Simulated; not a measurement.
# Geometry relaxation of GaP

GaP (slab, 2 atoms in the cell), computed with DFT PBEsol, scalar-relativistic, plane waves, PAW, no spin polarisation.

Figures and captions count atoms from 1; the log counts them from 0 in places.

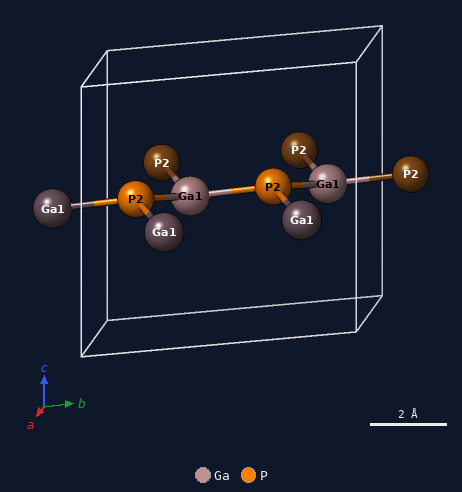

The structure as given in the input (ball-and-stick view of the 1 × 2 repeat of the cell, with the vacuum cut short, seen slightly off an axis; neighbours outside the cell are drawn fainter; atoms are numbered from 1 in the order of the input). An atom can appear more than once, as a periodic image. Near neighbours in the periodic cell (some may lie outside the picture): Ga has 3 P at 2.26 Å; P has 3 Ga at 2.26 Å.

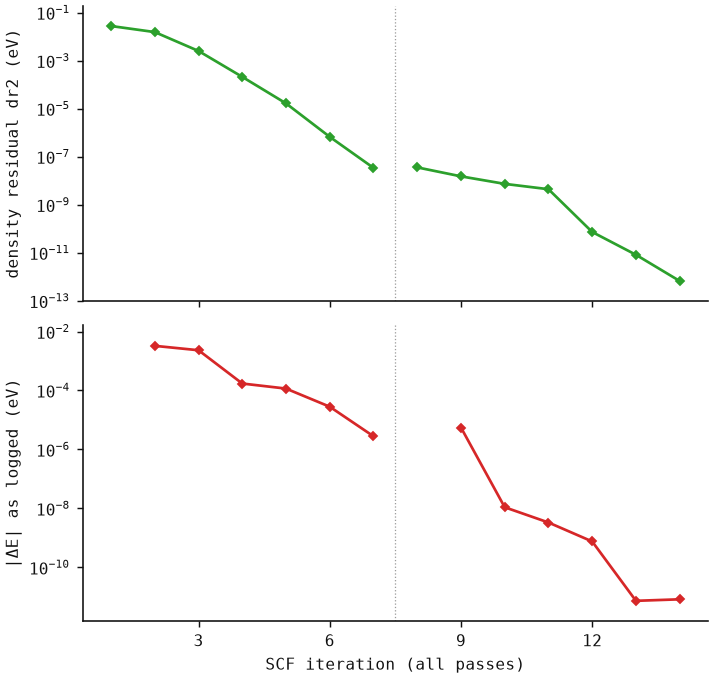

Convergence of the self-consistent field: density residual dr2 and size of the energy change against the SCF iteration. The dotted lines part the SCF passes of the relaxation: geometry steps, rejected trials and re-solves on a re-selected basis. The passes take 7 and 7 iterations.

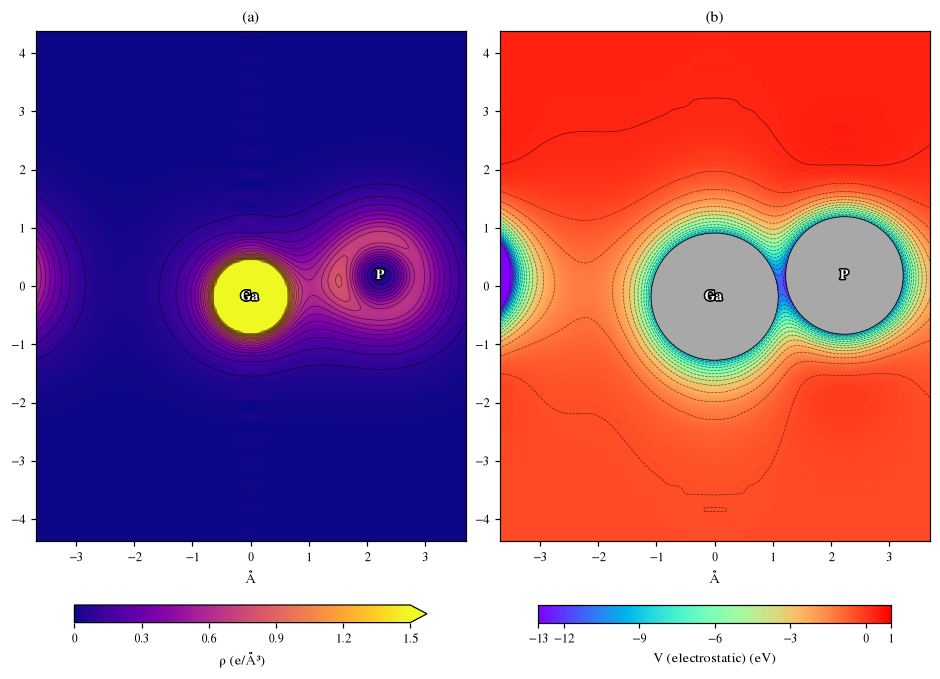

(a) valence pseudo-density; (b) electrostatic potential energy of an electron on the (110) plane of the calculation cell, a cut from vacuum to vacuum. Grey discs, where drawn, cover atomic cores. Atoms in the plane: Ga and P. Ga–P (2.26 Å): ρ at the midpoint is about 0.63 e/Å³. The density dies away to nearly zero in the vacuum. The plotted fields are those of the smooth pseudo-waves, so they aren't physical inside the PAW spheres.

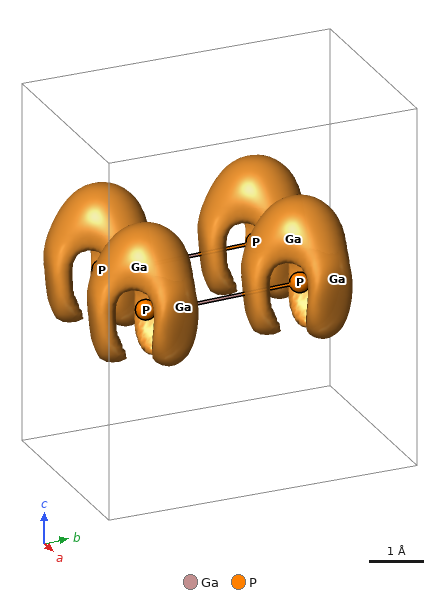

Isosurface of the electron localisation function at 0.8 (orange), seen slightly off an axis. Only the valence region is drawn (cores and ρ < 0.01 e/Å³ removed). Sticks mark near contacts. Along the contacts the grid gives the following. Ga–P (2.26 Å): the ELF is about 0.75 at the midpoint.

The input that produced these results follows, with the program's output.

Input:
```yaml
crystal:
  lattice:
    - [3.8580479786, 0.0, 0.0]
    - [-1.9290239893, 3.3411675585, 0.0]
    - [0.0, 0.0, 24.74714416]
  atoms:
    - { symbol: Ga, position: [0.3333333333, 0.6666666667, 0.3658999259] }
    - { symbol: P, position: [0.6666666667, 0.3333333333, 0.3805931628] }
  periodic: [true, true, false]
basis:
  ecutwfc: 420
kpoints:
  mp_grid: { grid: [12, 12, 1] }
hamiltonian:
  xc: pbesol
scf:
  occupations: { method: gaussian, width: 0.02 }
output:
  forces: true
  stress: true
  eigenvalues: true
  write_density: true
  write_potential: true
  elf: true
  volumetric_format: npy
relax:
  adjacent_minimum: "off"
  f_tol: 0.005
  max_steps: 80
  cell: { stress_2d_tol: 0.02 }
```

Command:
```bash
dft run input.yaml --threads 4 --pin off --max-ram 11264MiB --backend cpu --events-out ev --progress --plain --runs-dir out
```

The program's output:
```
Engine: dft, aarch64-unknown-linux-gnu
Pseudopotentials: kind: paw
Pseudopotential: Ga, paw, valence charge 13, recommended cutoff 420 eV (normal), Ga.paw
Pseudopotential: P, paw, valence charge 5, recommended cutoff 420 eV (normal), P.paw
Functional definition: PBEsol
  exchange = pbesol_x
  correlation = pbesol_c
Crystal: 2 atoms, lattice volume = 319.000 Å³
Basis set: ecut = 420 eV, 6275 PW (Γ), exchange–correlation on 54×54×360 points (8 copies of the dense FFT grid, shifted against one another)
Bands: 13, of which v1, the nominal top of the filled ones, is band 9 counted from 1 (8 counted from 0)
Symmetry: 6 space group operations
Space group: P3m1 (ITA 156), of the structure as read, at distance tolerance 6.8e-5 Å
k-points: 19 of 144 (time reversal used)
Non-local potential: Ga, projectors of the file, l = 0: 2, l = 1: 2, l = 2: 3, l = 3: 1
Non-local potential: P, projectors of the file, l = 0: 2, l = 1: 2, l = 2: 2
PAW form: soft (Blöchl's): semilocal exchange-correlation on the pseudo side does not see the compensation charge
PAW frozen core: Ga, regenerated for the run's functional, and the local potential with it (the file was generated under x = pbe(κ = 0.804, μ = 0.2195149727645171), c = pbe(β = 0.06672455060314922))
PAW frozen core: P, regenerated for the run's functional, and the local potential with it (the file was generated under x = pbe(κ = 0.804, μ = 0.2195149727645171), c = pbe(β = 0.06672455060314922))
PAW one-centre angular grid: Ga, 590 points (default); XC on 64 Gauss nodes
PAW one-centre angular grid: P, 110 points (default); XC on 64 Gauss nodes
Initial density: superposition of atomic densities (neutral atoms: chi_scale 0, normalization atom), corrected by the library's trained network
Initial wavefunctions: pseudopotential atomic-orbital guess
Functional: x = pbesol(κ = 0.804, μ = 0.12345679012345678), c = pbesol(β = 0.046)
SCF iter   1: F=—  HF=-4483.026890 eV  |F-HF|=—  |Δ(HF+E_count)|=         —  Δρ=2.11e-3  dr2=2.77e-2  ethr=1.77e-3  ⟨swp⟩=11.2  Hψ=2276  notcnv=0
preconditioner: auto → none  [insulator: Δε(μ)=1.738 eV  Ē_g=14.749 eV  σ=0.020 eV  W_gap=1.00  n_scr=12 (ndim 8)  ℏωp=8.8 eV  f_vac=0.802  D(μ)=0.00/eV (n_scr^D=0)  ε∞_Penn≈1.4]
SCF iter   2: F=—  HF=-4483.023621 eV  |F-HF|=—  |Δ(HF+E_count)|=   3.27e-3  Δρ=9.74e-4  dr2=1.55e-2  ethr=1.54e-4  ⟨swp⟩=4.2  Hψ=697  notcnv=0
SCF iter   3: F=—  HF=-4483.021303 eV  |F-HF|=—  |Δ(HF+E_count)|=   2.32e-3  Δρ=4.86e-4  dr2=2.53e-3  ethr=8.63e-5  ⟨swp⟩=4.2  Hψ=536  notcnv=0
SCF iter   4: F=—  HF=-4483.021131 eV  |F-HF|=—  |Δ(HF+E_count)|=   1.72e-4  Δρ=2.11e-4  dr2=2.11e-4  ethr=1.41e-5  ⟨swp⟩=3.5  Hψ=442  notcnv=0
SCF iter   5: F=—  HF=-4483.021247 eV  |F-HF|=—  |Δ(HF+E_count)|=   1.16e-4  Δρ=7.62e-5  dr2=1.66e-5  ethr=1.17e-6  ⟨swp⟩=3.8  Hψ=579  notcnv=0
SCF iter   6: F=—  HF=-4483.021275 eV  |F-HF|=—  |Δ(HF+E_count)|=   2.81e-5  Δρ=1.59e-5  dr2=6.71e-7  ethr=9.19e-8  ⟨swp⟩=3.3  Hψ=592  notcnv=0
SCF iter   7: F=-4483.021278 eV  HF=-4483.021278 eV  |F-HF|=3.80e-8  |Δ(HF+E_count)|=   2.79e-6  Δρ=4.01e-6  dr2=3.42e-8  ethr=5.56e-10  ⟨swp⟩=20.7  Hψ=2618  notcnv=0
SCF 1 converged in 7 iterations: F = -4483.021278 eV  dr2 = 3.42e-8
  greatest PAW one-centre occupation: 0.995 electrons in one spin orbital (limit 2), on the Ga atom at site 0 (counted from 0), in its partial waves of l = 2
relax step   1: F+E_penalty+E_count = -4483.02127811 eV  Δ(F+E_penalty+E_count) = +0.000e0 eV  max|allowed force component| = 1.990e-4 eV/Å  Δτ_max = 0.0000 Å  P = +0.003 N/m  Ω = 319.000 Å³  fix = [c, alpha, beta]  reactions: c +0.000 N/m  (7 SCF iters, dr2 threshold 1.00e-7 eV, accepted)
Initial density: handed on by an earlier stage of this run
Initial wavefunctions: pseudopotential atomic-orbital guess (no wavefunctions were taken with the density)
iter 1 solved again at ethr=6.38e-7 eV; its pass at ethr=3.10e-3 eV (dr2=1.15e-4 eV) is discarded
SCF iter   1: F=—  HF=-4483.021273 eV  |F-HF|=—  |Δ(HF+E_count)|=         —  Δρ=3.93e-6  dr2=3.59e-8  ethr=6.38e-7  ⟨swp⟩=4.2  Hψ=3166  notcnv=0
eigensolver tolerance schedule: the retry pair's looser diagonalisation over-reported the residual by 3195.62 of it (diagonalisation noise at 1.92 of the residual, at the tolerance the schedule requests for it); recorded, not acted on — ethr = c·dr2/N_el stays at c = 1.0e-1
preconditioner: auto → none  [insulator: Δε(μ)=1.807 eV  Ē_g=14.768 eV  σ=0.020 eV  W_gap=1.00  n_scr=12 (ndim 8)  ℏωp=8.8 eV  f_vac=0.801  D(μ)=0.00/eV (n_scr^D=0)  ε∞_Penn≈1.4]
SCF iter   2: F=—  HF=-4483.021278 eV  |F-HF|=—  |Δ(HF+E_count)|=   5.53e-6  Δρ=2.51e-6  dr2=1.52e-8  ethr=2.00e-10  ⟨swp⟩=4.5  Hψ=749  notcnv=0
SCF iter   3: F=—  HF=-4483.021278 eV  |F-HF|=—  |Δ(HF+E_count)|=   1.09e-8  Δρ=1.14e-6  dr2=7.39e-9  ethr=8.46e-11  ⟨swp⟩=2.4  Hψ=425  notcnv=0
SCF iter   4: F=—  HF=-4483.021278 eV  |F-HF|=—  |Δ(HF+E_count)|=   3.31e-9  Δρ=4.99e-7  dr2=4.43e-9  ethr=4.11e-11  ⟨swp⟩=3.8  Hψ=468  notcnv=0
SCF iter   5: F=—  HF=-4483.021278 eV  |F-HF|=—  |Δ(HF+E_count)|=  7.51e-10  Δρ=1.31e-7  dr2=7.33e-11  ethr=2.46e-11  ⟨swp⟩=2.8  Hψ=393  notcnv=0
SCF iter   6: F=—  HF=-4483.021278 eV  |F-HF|=—  |Δ(HF+E_count)|=  7.28e-12  Δρ=4.59e-8  dr2=8.23e-12  ethr=1.00e-12  ⟨swp⟩=2.3  Hψ=437  notcnv=0
SCF iter   7: F=-4483.021278 eV  HF=-4483.021278 eV  |F-HF|=2.73e-12  |Δ(HF+E_count)|=  8.19e-12  Δρ=1.33e-8  dr2=6.66e-13  ethr=1.00e-12  ⟨swp⟩=9.5  Hψ=1575  notcnv=0
SCF 2 converged in 7 iterations: F = -4483.021278 eV  dr2 = 6.66e-13
relax step   2: F+E_penalty+E_count = -4483.02127812 eV  Δ(F+E_penalty+E_count) = -9.553e-9 eV  max|allowed force component| = 1.598e-4 eV/Å  Δτ_max = 0.0000 Å  P = +0.003 N/m  Ω = 319.000 Å³  fix = [c, alpha, beta]  reactions: c +0.000 N/m  stress off target by 3.14e-3 N/m on what of the cell is left free  SCF on the basis re-selected at this cell (its energy is not comparable with the rows above)  (7 SCF iters)
basis re-selected at this cell: Δ(F+E_penalty+E_count) = -9.553e-9 eV, ΔP = +0.000 N/m vs the last step (what re-selecting the basis moved, of the pressure what is left beyond the Pulay correction that the steps carried, after the strain that the cell walked since its last selection, with what the two solves' SCF thresholds leave and, on support functions, any second-order correction that the steps lacked; it is no measure of the basis error at this ecutwfc). This SCF's stress stands 3.14e-3 N/m from its target on what of the cell is left free (relax.cell.stress_2d_tol is 2.00e-2 N/m) and its largest allowed force component is 1.60e-4 eV/Å (relax.f_tol is 5.00e-3 eV/Å): within both
SCF converged after 7 iterations
Free energy (F): -4483.021278 eV
Harris-Foulkes:  -4483.021278 eV  (|F-HF|=2.73e-12)
Internal energy: -4483.021278 eV  (E = F + TS)
E sigma→0 (E₀):  -4483.021278 eV
Fermi energy:    -4.492292 eV
--- Per-component energies (eV) ---
  E_band       = -277.237565
  E_kinetic    = 184.666538
  E_local      = -14827.853491  (includes V_loc(G=0)·N_el)
  E_nonlocal   = 459.347892
  E_hartree    = 7220.399656
  E_xc         = -128.584807
  E_vxc        = -117.418449  (∫ρ·V_xc dr)
  E_paw        = -2502.439589  (= ΣΔE_a)
  E_vpaw       = -416.779267  (= ΣTr[D̂ρ^β])
  E_aug_tail   = -0.000117  (compensation charges beyond the density's cutoff)
  E_ewald      = 5110.533565
  E_core_change = 0.909074  (= ΣΔE_core)
  E_smearing   = -0.000000  (= −TS)
  E_closure    = -0.000000  (closes the sum)
  Σ components = -4483.021278   (vs F -4483.021278, Δ=0.00e0)
--- Forces (eV/Å), atoms counted from 1 ---
  atom   1  Ga     0.00000000     0.00000000     0.00015995
  atom   2  P      0.00000000    -0.00000000    -0.00015961
  max |Σ_I F_I| component: 3.40e-7 eV/Å
--- 2D stress c σ (N/m, compression-positive) ---
        0.003144       0.000000       0.000000
       -0.000000       0.003144       0.000000
        0.000000       0.000000       0.000000
  P = ½ c Tr σ = 0.0031 N/m
--- Band table (eV; the first three rows and the last of 19) ---
  k-point 0: bands = ["-19.9652", "-19.8370", "-19.8370", "-19.7618", "-19.7618", "-16.5379", "-7.7461", "-5.8622", "-5.8622", "-3.5890", "-1.4824", "-0.5824", "-0.5824"]
  k-point 1: bands = ["-19.9613", "-19.8383", "-19.8337", "-19.7631", "-19.7613", "-16.4652", "-7.7012", "-6.5597", "-6.0088", "-3.0111", "-1.3998 (-1.3999°)", "-0.6398", "-0.2843"]
  k-point 2: bands = ["-19.9520", "-19.8409", "-19.8251", "-19.7666", "-19.7596", "-16.2493", "-8.0649", "-7.2502", "-6.3574", "-2.4837", "-1.3252 (-1.3252°)", "-0.2320", "0.2059"]
  k-point 18: bands = ["-19.9118", "-19.8451", "-19.8050", "-19.7739", "-19.7526", "-14.3942", "-11.7069", "-9.1538", "-5.3958", "-3.2165", "0.3284", "0.8631", "2.2497"]
  ° read free of the cell's end (the report's vacuum.weakly_bound_levels)
--- Relaxed structure (1 steps of the walk, 1 accepted, 1 SCFs on fresh bases) ---
  F+E_penalty+E_count = -4483.02127812 eV   max|allowed force component| = 1.598e-4 eV/Å   (the final SCF, on the basis selected at the relaxed cell)
  cell:  # Å, volume = 319.0002 Å³
    - [3.85804797860762, 0.0, 0.0]
    - [-1.92902398930381, 3.3411675584934013, 0.0]
    - [0.0, 0.0, 24.74714416]
  atoms:
    - { symbol: Ga, position: [0.3333333333333333, 0.6666666666666666, 0.3658999259000001] }
    - { symbol: P, position: [0.6666666666666666, 0.33333333333333326, 0.38059316280000005] }
```

Trajectory as extended XYZ (Å, eV, eV/Å), 2 frames, from step=1 to step=2:
```
2
Lattice="3.8580 0.0000 0.0000 -1.9290 3.3412 0.0000 0.0000 0.0000 24.7471" Properties=species:S:1:pos:R:3:forces:R:3 step=1 energy=-4483.02128
Ga    0.0000    2.2274    9.0550    0.0000   0.0000   0.0002
P     1.9290    1.1137    9.4186    0.0000   0.0000  -0.0002
2
Lattice="3.8580 0.0000 0.0000 -1.9290 3.3412 0.0000 0.0000 0.0000 24.7471" Properties=species:S:1:pos:R:3:forces:R:3 step=2 energy=-4483.02128
Ga    0.0000    2.2274    9.0550    0.0000   0.0000   0.0002
P     1.9290    1.1137    9.4186    0.0000   0.0000  -0.0002
```

Results in brief:

```json
{"quantity": "outcome", "value": "converged"}
{"quantity": "electrons treated", "value": "18"}
{"quantity": "free energy", "value": "−4483.0213 eV"}
{"quantity": "Fermi energy", "value": "−4.492 eV"}
{"quantity": "gap on the k-point mesh", "value": "1.81 eV"}
{"quantity": "final volume", "value": "319.00 Å³"}
{"quantity": "largest force (length of the vector) at the end", "value": "under 0.001 eV/Å"}
{"quantity": "hardware", "value": "4 threads of Arm Neoverse V1, 24 GiB of memory available, shared host"}
{"quantity": "wall time", "value": "7.2 s (CPU time 27 s)"}
{"quantity": "peak memory", "value": "0.57 GiB"}
```
